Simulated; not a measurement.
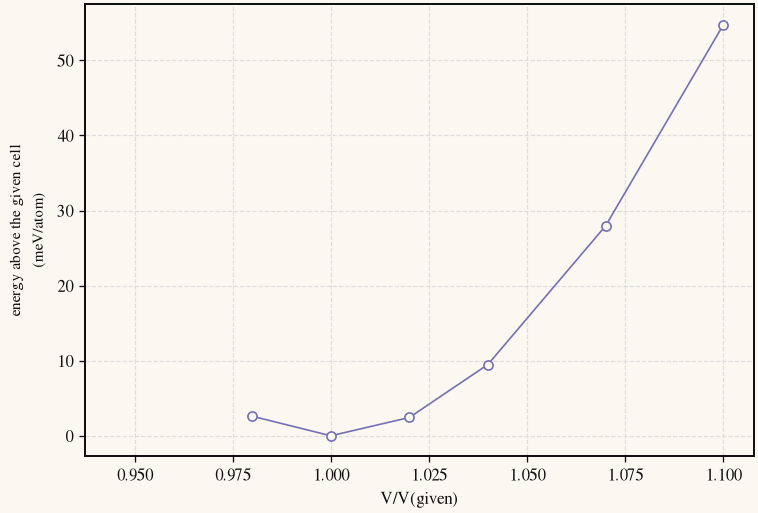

The plot gives the computed energy above the given cell against V/V(given) for BaPaO₃, space group Pm-3m (No. 221) (cell built by us, not taken from a database).

Structure:
```cif
data_structure
_symmetry_space_group_name_H-M 'P 1'
_symmetry_Int_Tables_number 1
_cell_length_a 4.5015
_cell_length_b 4.5015
_cell_length_c 4.5015
_cell_angle_alpha 90.000
_cell_angle_beta 90.000
_cell_angle_gamma 90.000
_cell_volume 91.22
loop_
_atom_site_label
_atom_site_type_symbol
_atom_site_fract_x
_atom_site_fract_y
_atom_site_fract_z
_atom_site_occupancy
Ba1 Ba 0.00000 0.00000 0.00000 1
Pa1 Pa 0.50000 0.50000 0.50000 1
O1 O 0.00000 0.50000 0.50000 1
O2 O 0.50000 0.50000 0.00000 1
O3 O 0.50000 0.00000 0.50000 1
```

Calculation: plane-wave density functional theory, PAW datasets, Gaussian smearing 0.05 eV: equation of state, the given cell scaled in volume with shape and atoms relaxed at each volume (as far as symmetry leaves them free); third-order Birch-Murnaghan fit. Level: PBE, collinear spin, no spin-orbit coupling. The state reached is ferromagnetic.

```json
{"setting": "PAW set", "value": "soft_2"}
{"setting": "wave cutoff", "value": "420 eV"}
{"setting": "k mesh", "value": "6×6×6"}
{"setting": "symmetry use", "value": "detected"}
```

V(given) is 18.24 Å³/atom.

The points at V/V(given) 0.945 and 0.960 are left out of the plot. What values does the calculation give there?

| V/V(given) | energy above the given cell (meV/atom) |
| --- | --- |
| 0.945 | 21.72 |
| 0.960 | 11.07 |

Run times: 8 of the runs behind this (inputs of 5 atoms) needed 10 to 31 s of wall time each (median 12 s), on 4 threads (processor not recorded). The program was a development build.
